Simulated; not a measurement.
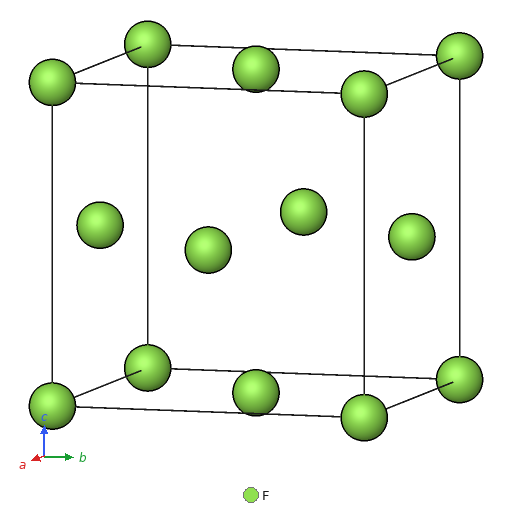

System: F, space group Fm-3m (No. 225). The picture shows the conventional cell.

The given structure:
```cif
data_structure
_symmetry_space_group_name_H-M 'P 1'
_symmetry_Int_Tables_number 1
_cell_length_a 2.4286
_cell_length_b 2.4286
_cell_length_c 2.4286
_cell_angle_alpha 60.000
_cell_angle_beta 60.000
_cell_angle_gamma 60.000
_cell_volume 10.13
loop_
_atom_site_label
_atom_site_type_symbol
_atom_site_fract_x
_atom_site_fract_y
_atom_site_fract_z
_atom_site_occupancy
F1 F 0.00000 0.00000 0.00000 1
```

Input of one of the runs behind the figure:
```
crystal:
  lattice:
    - [0.0, 1.7172876897, 1.7172876897]
    - [1.7172876897, 0.0, 1.7172876897]
    - [1.7172876897, 1.7172876897, 0.0]
  atoms:
    - { symbol: F, position: [0.0, 0.0, 0.0] }
kpoints:
  mp_grid: { grid: [16, 16, 16] }
  band_path:
    path:
      - [0.0, 0.0, 0.0]
      - [0.5, 0.0, 0.5]
      - [0.625, 0.25, 0.625]
      - [0.375, 0.375, 0.75]
      - [0.0, 0.0, 0.0]
      - [0.5, 0.5, 0.5]
      - [0.5, 0.25, 0.75]
      - [0.5, 0.0, 0.5]
    npoints: 8
scf:
  occupations: { method: fermi_dirac, width: 0.05 }
hamiltonian:
  xc: pbe
  pseudopotentials: { kind: all_electron, lapw: { basis_error: 0.0005 } }
output:
  forces: true
  stress: true
  eigenvalues: true
  populations: true
  dos: { projected: true, de: 0.2, e_range: [-14, 8] }
```

Computed with an electronic-structure code: periodic Kohn-Sham DFT of a crystal at fixed atoms, scaled to the stated factor times the given cell; pressure positive in compression, energy less spherical unpolarised free atoms. Level: PBE.

- method: all-electron LAPW
- relativity: scalar
- k mesh: 16×16×16
- occupations: Fermi–Dirac
- smearing width: 0.05 eV
- basis error target: 0.5 (meV/atom)
- nucleus: Gaussian

V(given) is 10.13 Å³/atom.

Predict the energy less free atoms and pressure against V/V(given). The V/V(given) takes the values 0.96, 0.98, 1.00, 1.02, 1.04.

A third-order Birch–Murnaghan fit gives V0 = 10.12 Å³/atom, B0 = 51.4 GPa. The energy less free atoms is −0.7636 eV/atom at V/V(given) 0.96 and −0.7638 eV/atom at 1.04; the lowest computed point is at V/V(given) 1.00 (−0.7663 eV/atom), and no other minimum shows among the points. The pressure falls from 2.264 GPa at V/V(given) 0.96 to −1.849 GPa at 1.04, and changes sign near 1.00.

| V/V(given) | energy less free atoms (eV/atom) | pressure (GPa) |
| --- | --- | --- |
| 0.96 | −0.7636 | 2.264 |
| 0.98 | −0.7657 | 1.023 |
| 1.00 | −0.7663 | −0.064 |
| 1.02 | −0.7656 | −1.016 |
| 1.04 | −0.7638 | −1.849 |

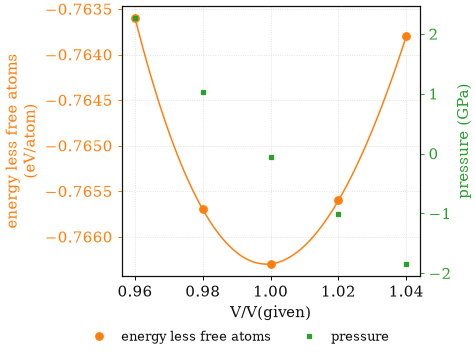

Cost: 5 timed runs behind this took 4.1 to 5.7 s of wall time each (median 4.5 s), on one thread (processor not recorded). The program was a development build.
